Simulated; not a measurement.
**Run report: Lu, geometry relaxation**

- system: Lu (P6/mmm, 1 atom in the cell)
- method: DFT, PBE, PAW with the program's default frozen-core files, scalar-relativistic, no spin polarisation

Its volume is 0.40 times that of the source entry. It belongs to a series of runs on one base structure; here: shape and atoms relaxed at 0.4 of the volume. Figures and captions count atoms from 1; the log counts them from 0 in places.

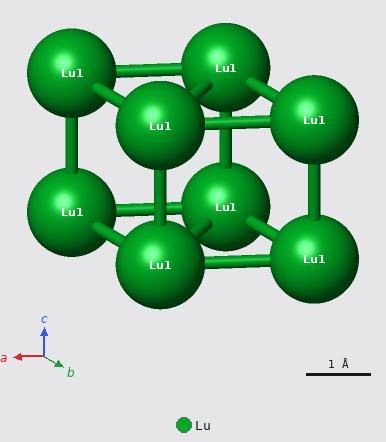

**Figure 1.** The starting structure (ball-and-stick view of the cell of the calculation, seen at an oblique angle; atoms are numbered from 1 in the order of the input). An atom can appear more than once, as a periodic image.

## The input
```yaml
crystal:
  lattice:
    - [2.4375623928, 0.0, 0.0]
    - [-1.2187811964, 2.1109909554, 0.0]
    - [0.0, 0.0, 2.4105175793]
  atoms:
    - { symbol: Lu, position: [0.0, 0.0, 0.0] }
kpoints:
  mp_grid: { grid: [13, 13, 12] }
scf:
  occupations: { method: fermi_dirac, width: 0.08 }
hamiltonian:
  xc: pbe
  pseudopotentials: { kind: paw }
output:
  forces: true
  stress: true
  write_density: true
  write_potential: true
  elf: true
  volumetric_format: npy
relax:
  f_tol: 0.005
  max_steps: 30
  cell: { stress_tol: 0.75, fix: [volume] }
```

Run as:
```bash
dft run input.yaml --threads 1 --pin off --max-ram 2048MiB --backend cpu --events-out ev --progress --plain --runs-dir out
```

## What the program printed
```
Engine: dft, aarch64-unknown-linux-gnu
Pseudopotentials: kind: paw
Pseudopotential: Lu, paw, valence charge 25, recommended cutoff 420 eV (normal), Lu.paw
Functional definition: PBE
  parameter kappa = 0.804
  parameter beta = 0.06672455060314922
  exchange = pbe_x(kappa = kappa, mu = beta*pi^2/3)
  correlation = pbe_c(beta = beta)
Crystal: 1 atoms, lattice volume = 12.404 Å³
Basis set: ecut = 420 eV, 231 PW (Γ), exchange–correlation on 36×36×36 points (8 copies of the dense FFT grid, shifted against one another)
Bands: 17, of which v1, the nominal top of the filled ones, is band 13 counted from 1 (12 counted from 0)
Symmetry: 24 space group operations
Space group: P6/mmm (ITA 191), of the structure as read, at distance tolerance 2.3e-5 Å
k-points: 147 of 2028
Non-local potential: Lu, projectors of the file, l = 0: 3, l = 1: 2, l = 2: 2, l = 3: 3
PAW form: soft (Blöchl's): semilocal exchange-correlation on the pseudo side does not see the compensation charge
PAW one-centre angular grid: Lu, 590 points (default); XC on 64 Gauss nodes
Initial density: superposition of atomic densities (neutral atoms: chi_scale 0, normalization atom), corrected by the library's trained network
Initial wavefunctions: pseudopotential atomic-orbital guess
Functional: x = pbe(κ = 0.804, μ = 0.2195149727645171), c = pbe(β = 0.06672455060314922)
SCF iter   1: F=—  HF=-14727.293563 eV  |F-HF|=—  |Δ(HF+E_count)|=         —  Δρ=3.59e-2  dr2=7.91e-2  ethr=1.77e-3  ⟨swp⟩=11.7  Hψ=21840  notcnv=0  defer=1
preconditioner: auto → none  [metal: Δε(μ)=0.039 eV  Ē_g=17.943 eV  σ=0.080 eV  W_gap=0.12  n_scr=8 (ndim 8)  ℏωp=50.6 eV  f_vac=0.000  D(μ)=1.17/eV (n_scr^D=20)  sad-step TF]
SCF iter   2: F=—  HF=-14727.293711 eV  |F-HF|=—  |Δ(HF+E_count)|=   1.48e-4  Δρ=2.33e-2  dr2=3.44e-2  ethr=3.16e-4  ⟨swp⟩=2.7  Hψ=5585  notcnv=0  defer=3
SCF iter   3: F=—  HF=-14727.292591 eV  |F-HF|=—  |Δ(HF+E_count)|=   1.12e-3  Δρ=2.09e-3  dr2=9.54e-5  ethr=1.38e-4  ⟨swp⟩=3.1  Hψ=5217  notcnv=0  defer=5
SCF iter   4: F=—  HF=-14727.292973 eV  |F-HF|=—  |Δ(HF+E_count)|=   3.82e-4  Δρ=7.39e-4  dr2=3.55e-5  ethr=3.82e-7  ⟨swp⟩=4.5  Hψ=7255  notcnv=0  defer=4
SCF iter   5: F=—  HF=-14727.292969 eV  |F-HF|=—  |Δ(HF+E_count)|=   3.67e-6  Δρ=4.75e-4  dr2=1.71e-5  ethr=1.42e-7  ⟨swp⟩=3.6  Hψ=6208  notcnv=0  defer=4
SCF iter   6: F=—  HF=-14727.292953 eV  |F-HF|=—  |Δ(HF+E_count)|=   1.64e-5  Δρ=1.30e-4  dr2=5.91e-7  ethr=6.85e-8  ⟨swp⟩=3.3  Hψ=5861  notcnv=0  defer=4
SCF iter   7: F=-14727.292953 eV  HF=-14727.292953 eV  |F-HF|=2.71e-8  |Δ(HF+E_count)|=   5.97e-8  Δρ=1.86e-5  dr2=2.06e-8  ethr=4.00e-10  ⟨swp⟩=17.2  Hψ=33886  notcnv=0
SCF 1 converged in 7 iterations: F = -14727.292953 eV  dr2 = 2.06e-8
  greatest PAW one-centre occupation: 0.999 electrons in one spin orbital (limit 2), on the Lu atom at site 0 (counted from 0), in its partial waves of l = 0
relax step   1: F+E_penalty+E_count = -14727.29295273 eV  Δ(F+E_penalty+E_count) = +0.000e0 eV  max|allowed force component| = 0.000e0 eV/Å  Δτ_max = 0.0000 Å  P = +177.439 GPa  Ω = 12.404 Å³  fix = [volume]  reactions: volume +177.439 GPa  (7 SCF iters, dr2 threshold 1.00e-7 eV, accepted)
Basis set: ecut = 420 eV, 229 PW (Γ), exchange–correlation on 36×36×36 points (8 copies of the dense FFT grid, shifted against one another)
Initial density: handed on by an earlier stage of this run
Initial wavefunctions: those handed on with the density
iter 1 solved again at ethr=6.41e-6 eV; its pass at ethr=3.10e-3 eV (dr2=1.60e-3 eV) is discarded
SCF iter   1: F=—  HF=-14727.317875 eV  |F-HF|=—  |Δ(HF+E_count)|=         —  Δρ=4.55e-3  dr2=2.03e-3  ethr=6.41e-6  ⟨swp⟩=4.0  Hψ=24367  notcnv=0
preconditioner: auto → none  [metal: Δε(μ)=0.017 eV  Ē_g=17.997 eV  σ=0.080 eV  W_gap=0.05  n_scr=8 (ndim 8)  ℏωp=50.6 eV  f_vac=0.000  D(μ)=1.27/eV (n_scr^D=20)]
SCF iter   2: F=—  HF=-14727.317235 eV  |F-HF|=—  |Δ(HF+E_count)|=   6.41e-4  Δρ=1.65e-3  dr2=1.22e-4  ethr=6.41e-6  ⟨swp⟩=2.5  Hψ=4226  notcnv=0
SCF iter   3: F=—  HF=-14727.317205 eV  |F-HF|=—  |Δ(HF+E_count)|=   3.00e-5  Δρ=3.57e-4  dr2=6.15e-6  ethr=4.89e-7  ⟨swp⟩=2.8  Hψ=5125  notcnv=0
SCF iter   4: F=—  HF=-14727.317191 eV  |F-HF|=—  |Δ(HF+E_count)|=   1.36e-5  Δρ=2.87e-4  dr2=5.67e-6  ethr=2.46e-8  ⟨swp⟩=3.9  Hψ=6916  notcnv=0
SCF iter   5: F=—  HF=-14727.317188 eV  |F-HF|=—  |Δ(HF+E_count)|=   3.18e-6  Δρ=1.08e-4  dr2=6.61e-7  ethr=2.27e-8  ⟨swp⟩=3.4  Hψ=5625  notcnv=0
SCF iter   6: F=-14727.317188 eV  HF=-14727.317188 eV  |F-HF|=1.12e-7  |Δ(HF+E_count)|=   1.74e-7  Δρ=3.42e-5  dr2=7.67e-8  ethr=4.00e-10  ⟨swp⟩=14.2  Hψ=29080  notcnv=0
SCF 2 converged in 6 iterations: F = -14727.317188 eV  dr2 = 7.67e-8
  Residual-converged pass: ⟨swp⟩=1.1  Hψ=3099  notcnv=0  max |occ|·‖R‖ = 7.1e-9 eV (tolerance 1.0e-8 eV)  dr2=7.67e-8  dr2_onsite=7.91e-8  max |Δocc| = 2.4e-13
relax step   2: F+E_penalty+E_count = -14727.31718768 eV  Δ(F+E_penalty+E_count) = -2.423e-2 eV  max|allowed force component| = 0.000e0 eV/Å  Δτ_max = 0.0000 Å  P = +177.535 GPa  Ω = 12.404 Å³  energy of the carried Pulay correction = -1.573e-5 eV  fix = [volume]  reactions: volume +177.535 GPa  (6 SCF iters, dr2 threshold 1.00e-7 eV, accepted)
iter 1 solved again at ethr=2.20e-6 eV; its pass at ethr=3.10e-3 eV (dr2=5.49e-4 eV) is discarded
SCF iter   1: F=—  HF=-14727.319077 eV  |F-HF|=—  |Δ(HF+E_count)|=         —  Δρ=1.54e-3  dr2=2.20e-4  ethr=2.20e-6  ⟨swp⟩=4.4  Hψ=22443  notcnv=0
preconditioner: auto → none  [metal: Δε(μ)=0.048 eV  Ē_g=17.961 eV  σ=0.080 eV  W_gap=0.15  n_scr=8 (ndim 8)  ℏωp=50.6 eV  f_vac=0.000  D(μ)=1.24/eV (n_scr^D=20)]
SCF iter   2: F=—  HF=-14727.319009 eV  |F-HF|=—  |Δ(HF+E_count)|=   6.74e-5  Δρ=5.82e-4  dr2=1.55e-5  ethr=8.78e-7  ⟨swp⟩=2.4  Hψ=4295  notcnv=0
SCF iter   3: F=—  HF=-14727.318992 eV  |F-HF|=—  |Δ(HF+E_count)|=   1.72e-5  Δρ=1.90e-4  dr2=2.64e-6  ethr=6.22e-8  ⟨swp⟩=3.6  Hψ=6108  notcnv=0
SCF iter   4: F=—  HF=-14727.318990 eV  |F-HF|=—  |Δ(HF+E_count)|=   2.08e-6  Δρ=1.04e-4  dr2=5.41e-7  ethr=1.05e-8  ⟨swp⟩=3.8  Hψ=6799  notcnv=0
SCF iter   5: F=-14727.318990 eV  HF=-14727.318990 eV  |F-HF|=2.42e-8  |Δ(HF+E_count)|=   6.73e-8  Δρ=2.71e-5  dr2=2.60e-8  ethr=4.00e-10  ⟨swp⟩=11.9  Hψ=28061  notcnv=0
SCF 3 converged in 5 iterations: F = -14727.318990 eV  dr2 = 2.60e-8
relax step   3: F+E_penalty+E_count = -14727.31898996 eV  Δ(F+E_penalty+E_count) = -1.802e-3 eV  max|allowed force component| = 0.000e0 eV/Å  Δτ_max = 0.0000 Å  P = +177.425 GPa  Ω = 12.404 Å³  energy of the carried Pulay correction = -2.106e-5 eV  fix = [volume]  reactions: volume +177.425 GPa  (5 SCF iters, dr2 threshold 1.00e-7 eV, accepted)
Basis set: ecut = 420 eV, 229 PW (Γ), exchange–correlation on 36×36×32 points (8 copies of the dense FFT grid, shifted against one another)
Initial wavefunctions: pseudopotential atomic-orbital guess (no wavefunctions were taken with the density)
iter 1 solved again at ethr=3.91e-7 eV; its pass at ethr=3.10e-3 eV (dr2=9.78e-5 eV) is discarded
SCF iter   1: F=—  HF=-14727.319143 eV  |F-HF|=—  |Δ(HF+E_count)|=         —  Δρ=1.43e-4  dr2=2.04e-7  ethr=3.91e-7  ⟨swp⟩=6.0  Hψ=31846  notcnv=0
preconditioner: auto → none  [metal: Δε(μ)=0.048 eV  Ē_g=17.959 eV  σ=0.080 eV  W_gap=0.15  n_scr=8 (ndim 8)  ℏωp=50.6 eV  f_vac=0.000  D(μ)=1.24/eV (n_scr^D=20)]
SCF iter   2: F=—  HF=-14727.319096 eV  |F-HF|=—  |Δ(HF+E_count)|=   4.70e-5  Δρ=7.53e-5  dr2=6.09e-8  ethr=8.14e-10  ⟨swp⟩=4.6  Hψ=7756  notcnv=0
SCF iter   3: F=—  HF=-14727.319096 eV  |F-HF|=—  |Δ(HF+E_count)|=   5.08e-7  Δρ=2.25e-5  dr2=1.99e-8  ethr=2.44e-10  ⟨swp⟩=3.3  Hψ=5865  notcnv=0
SCF iter   4: F=—  HF=-14727.319097 eV  |F-HF|=—  |Δ(HF+E_count)|=   2.79e-8  Δρ=1.26e-5  dr2=1.27e-8  ethr=7.94e-11  ⟨swp⟩=3.7  Hψ=6532  notcnv=0
SCF iter   5: F=-14727.319097 eV  HF=-14727.319097 eV  |F-HF|=2.32e-9  |Δ(HF+E_count)|=   9.78e-9  Δρ=4.23e-6  dr2=1.23e-9  ethr=9.00e-12  ⟨swp⟩=13.9  Hψ=29175  notcnv=0
SCF 4 converged in 5 iterations: F = -14727.319097 eV  dr2 = 1.23e-9
relax step   4: F+E_penalty+E_count = -14727.31909650 eV  Δ(F+E_penalty+E_count) = -1.065e-4 eV  max|allowed force component| = 0.000e0 eV/Å  Δτ_max = 0.0000 Å  P = +177.438 GPa  Ω = 12.404 Å³  fix = [volume]  reactions: volume +177.438 GPa  stress off target by 3.00e-1 GPa on what of the cell is left free  SCF on the basis re-selected at this cell (its energy is not comparable with the rows above)  (5 SCF iters)
```

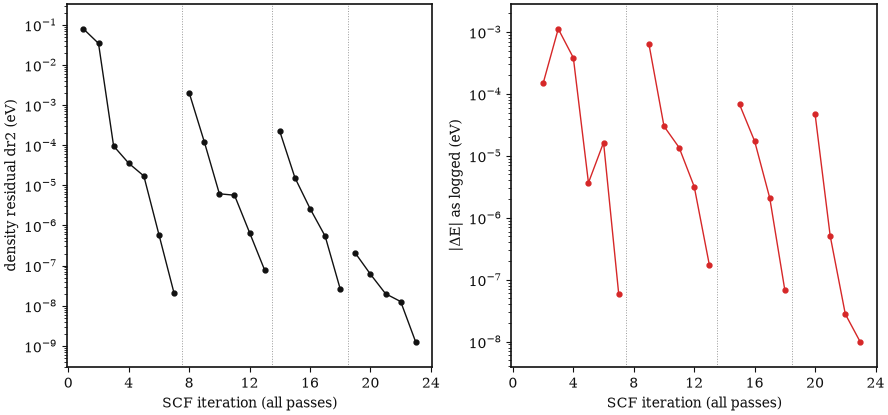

**Figure 2.** Convergence of the self-consistent field: density residual dr2 and size of the energy change against the SCF iteration. The dotted lines part the SCF passes of the relaxation: geometry steps, rejected trials and re-solves on a re-selected basis. The passes take 7, 6, 5 and 5 iterations.

```
basis re-selected at this cell: Δ(F+E_penalty+E_count) = -1.065e-4 eV, ΔP = +0.013 GPa vs the last step (what re-selecting the basis moved, of the pressure what is left beyond the Pulay correction that the steps carried, after the strain that the cell walked since its last selection, with what the two solves' SCF thresholds leave and, on support functions, any second-order correction that the steps lacked; it is no measure of the basis error at this ecutwfc). The dense FFT grid was sized anew with the basis: this SCF ran on 18×18×16 points, the steps before it on 18×18×18, so part of this shift can come from that change (see relax.cell in the input reference). This SCF's stress stands 3.00e-1 GPa from its target on what of the cell is left free (relax.cell.stress_tol is 7.50e-1 GPa) and its largest allowed force component is 0.00e0 eV/Å (relax.f_tol is 5.00e-3 eV/Å): within both
SCF converged after 5 iterations
Free energy (F): -14727.319097 eV
Harris-Foulkes:  -14727.319097 eV  (|F-HF|=2.32e-9)
Internal energy: -14727.294044 eV  (E = F + TS)
E sigma→0 (E₀):  -14727.306570 eV
Entropy (-TS):   -0.025053 eV (-25.053 meV/atom)
Fermi energy:    33.587326 eV
--- Per-component energies (eV) ---
  E_band       = 492.692798
  E_kinetic    = 455.399664
  E_local      = -4576.238965  (includes V_loc(G=0)·N_el)
  E_nonlocal   = 577.713605
  E_hartree    = 1986.284993
  E_xc         = -230.335500
  E_vxc        = -274.782953  (∫ρ·V_xc dr)
  E_paw        = -7379.903745  (= ΣΔE_a)
  E_vpaw       = 338.033348  (= ΣTr[D̂ρ^β])
  E_aug_tail   = 0.000033  (compensation charges beyond the density's cutoff)
  E_ewald      = -5560.214128
  E_smearing   = -0.025053  (= −TS)
  E_closure    = -0.000000  (closes the sum)
  Σ components = -14727.319097   (vs F -14727.319097, Δ=0.00e0)
--- Forces (eV/Å), atoms counted from 1 ---
  atom   1  Lu    -0.00000000    -0.00000000     0.00000000
  max |Σ_I F_I| component: 6.57e-32 eV/Å
--- Stress (GPa, compression-positive) ---
      177.588437       0.000000       0.000000
        0.000000     177.588437       0.000000
        0.000000       0.000000     177.137934
  P = ⅓ Tr σ = 177.4383 GPa (1774.383 kbar)
--- Band table (eV; the first three rows and the last of 147) ---
  k-point 0: bands = ["-23.2888", "9.0687", "9.2501", "9.2501", "27.1455", "28.1390", "28.8039", "28.8039", "28.9088", "28.9088", "28.9836", "29.2903", "30.6715", "36.2691", "36.2691", "48.4990", "48.4990"]
  k-point 1: bands = ["-23.2366", "8.5294", "9.2921", "9.2921", "27.5711", "28.1464", "28.8256", "28.8256", "28.8293", "28.8910", "28.8910", "29.2906", "31.4040", "36.3843", "36.3843", "47.5870", "47.5870"]
  k-point 2: bands = ["-23.0914", "7.2112", "9.4083", "9.4083", "28.1667", "28.2700", "28.8438", "28.8438", "28.8455", "28.8890", "28.8890", "29.2916", "33.2963", "36.7085", "36.7085", "45.6121", "45.6121"]
  k-point 146: bands = ["-21.3669", "4.6507", "5.4808", "6.2447", "27.8159", "28.0811", "28.5643", "28.7180", "28.9943", "29.0076", "29.1005", "30.0287", "31.1898", "38.1830", "40.1848", "49.9338", "53.3263"]
--- Relaxed structure (3 steps of the walk, 3 accepted, 1 SCFs on fresh bases) ---
  F+E_penalty+E_count = -14727.31909650 eV   max|allowed force component| = 0.000e0 eV/Å   (the final SCF, on the basis selected at the relaxed cell)
  cell:  # Å, volume = 12.4037 Å³
    - [2.4716153903145477, 2.595904575993419e-32, 3.4392355547829467e-32]
    - [-1.2358076951572738, 2.140481716396989, -9.819536292536291e-33]
    - [3.401077153467618e-32, 8.423306561905062e-33, 2.344552721778798]
  atoms:
    - { symbol: Lu, position: [0.0, 0.0, 0.0] }
```

## File v_z.tsv
```
# z_ang	v_es[eV]	v_tot[eV]
# format = dft-planar-average/11
# xc	pbe
# density_cutoff_ev	1680
# datasets	Lu=:simpson_from_first_knot:soft
# lattice	2.471615390	0.000000000	0.000000000
# lattice	-1.235807695	2.140481716	-0.000000000
# lattice	0.000000000	0.000000000	2.344552722
# sites	1
# site	71	0.000000000	0.000000000	0.000000000
0.000000	1.884139e-1	-1.815779e1
0.146535	1.476112e0	-1.658959e1
0.293069	5.079752e0	-1.211698e1
0.439604	1.029709e1	-5.609913e0
0.586138	1.619882e1	1.821199e0
0.732673	2.181135e1	8.833433e0
0.879207	2.617474e1	1.430617e1
1.025742	2.863757e1	1.734247e1
1.172276	2.934790e1	1.808851e1
1.318811	2.863757e1	1.734247e1
1.465345	2.617474e1	1.430617e1
1.611880	2.181135e1	8.833433e0
1.758415	1.619882e1	1.821199e0
1.904949	1.029709e1	-5.609913e0
2.051484	5.079752e0	-1.211698e1
2.198018	1.476112e0	-1.658959e1
```

## Trajectory as extended XYZ (Å, eV, eV/Å), 4 frames, from step=1 to step=4
```
1
Lattice="2.4376 0.0000 0.0000 -1.2188 2.1110 0.0000 0.0000 0.0000 2.4105" Properties=species:S:1:pos:R:3:forces:R:3 step=1 energy=-14727.29295 pressure_GPa=177.44
Lu    0.0000    0.0000    0.0000    0.0000   0.0000   0.0000
1
Lattice="2.4629 0.0000 0.0000 -1.2314 2.1329 0.0000 0.0000 0.0000 2.3613" Properties=species:S:1:pos:R:3:forces:R:3 step=2 energy=-14727.31719 pressure_GPa=177.53
Lu    0.0000    0.0000    0.0000    0.0000   0.0000   0.0000
1
Lattice="2.4716 0.0000 0.0000 -1.2358 2.1405 0.0000 0.0000 0.0000 2.3446" Properties=species:S:1:pos:R:3:forces:R:3 step=3 energy=-14727.31899 pressure_GPa=177.42
Lu    0.0000    0.0000    0.0000    0.0000   0.0000   0.0000
1
Lattice="2.4716 0.0000 0.0000 -1.2358 2.1405 0.0000 0.0000 0.0000 2.3446" Properties=species:S:1:pos:R:3:forces:R:3 step=4 energy=-14727.31910 pressure_GPa=177.44
Lu    0.0000    0.0000    0.0000    0.0000   0.0000   0.0000
```

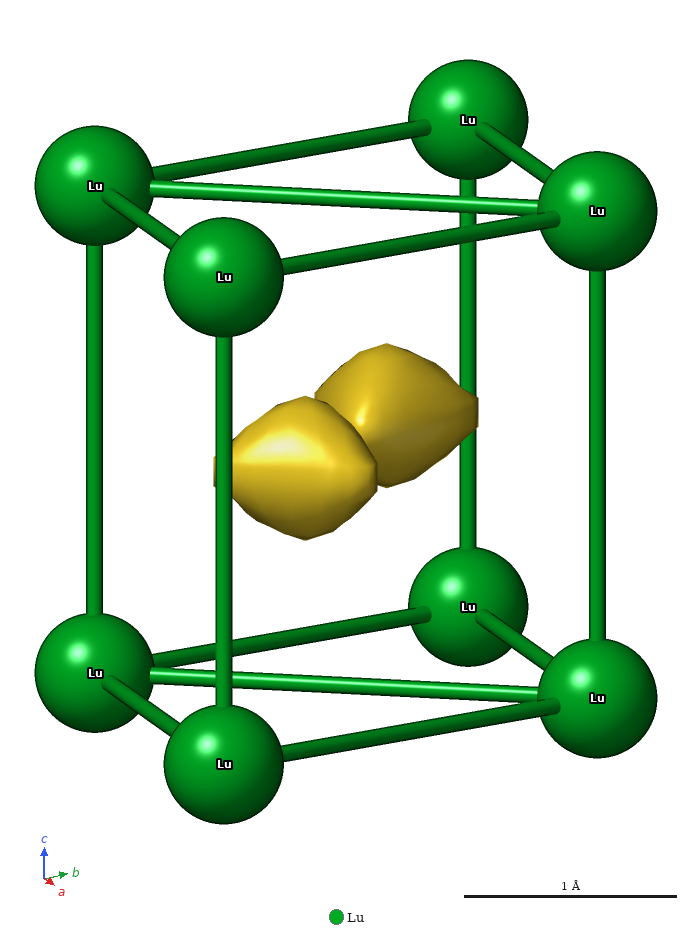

**Figure 3.** Isosurface of the ELF at 0.45 (yellow), seen slightly off an axis. Only the valence region is drawn (cores and ρ < 0.01 e/Å³ removed). Sticks mark near contacts. The outline is the cell set on symmetry axes. Values along some short contacts: Lu–Lu (2.34 Å): the ELF is about 0.15 at the midpoint (no shared electron pair). Lu–Lu (2.47 Å): the ELF is about 0.15 at the midpoint (no shared electron pair). In a PAW calculation such maps are meaningful between the atoms, not at the nuclei.

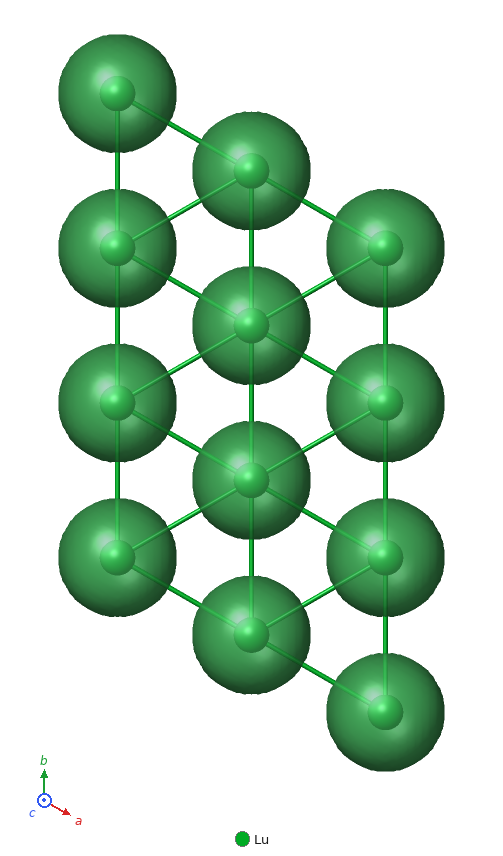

**Figure 4.** Isosurface of the valence charge density (pseudo) at 1 e/Å³ (green), seen along the c axis. Sticks mark near contacts. The outline is the cell set on symmetry axes. At this value the density breaks into separate islands; it holds about 85 % of the electrons treated as valence. It is pinched off along the Lu–Lu (2.34 Å) and Lu–Lu (2.47 Å) contacts. On the grid the lowest density along these lines, outside the cores, is 0.6 e/Å³ (Lu–Lu, 2.34 Å) and 0.5 e/Å³ (Lu–Lu, 2.47 Å).

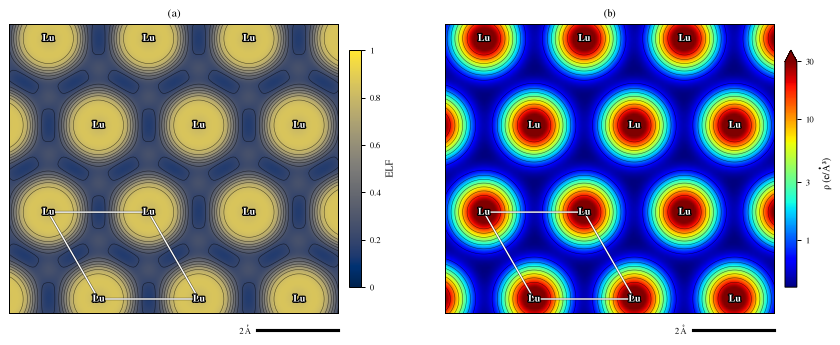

**Figure 5.** (a) electron localisation function; (b) valence charge density (pseudo) on the (001) plane of the conventional cell. The section cuts through Lu sites. Lu–Lu (2.47 Å): ρ is about 0.5 e/Å³ halfway; the ELF is about 0.15 at the midpoint; no localised pair between them. Away from the nuclei the density in this plane falls to 0.41 e/Å³ at its lowest. The strong features right at Lu lie inside the PAW spheres (semicore, d or f shells) and say nothing about bonding.

## Summary

```csv
quantity,value
outcome,converged
space group (tolerance 0.01 Å),P6/mmm (191)
electrons treated,25
free energy,−14727.3191 eV
Fermi energy,33.587 eV
pressure,177.44 GPa
final volume,12.40 Å³
largest force (length of the vector) at the end,under 0.001 eV/Å
final cell,"a = 2.472 Å, b = 2.472 Å, c = 2.345 Å, α = 90.00°, β = 90.00°, γ = 120.00°"
hardware,"1 thread of Arm Neoverse V1, 24 GiB of memory available, shared host"
wall time,14 s
peak memory,0.32 GiB
```

## Notes

The cell is under a pressure of 177 GPa at this level, so it is not at its volume of zero pressure.
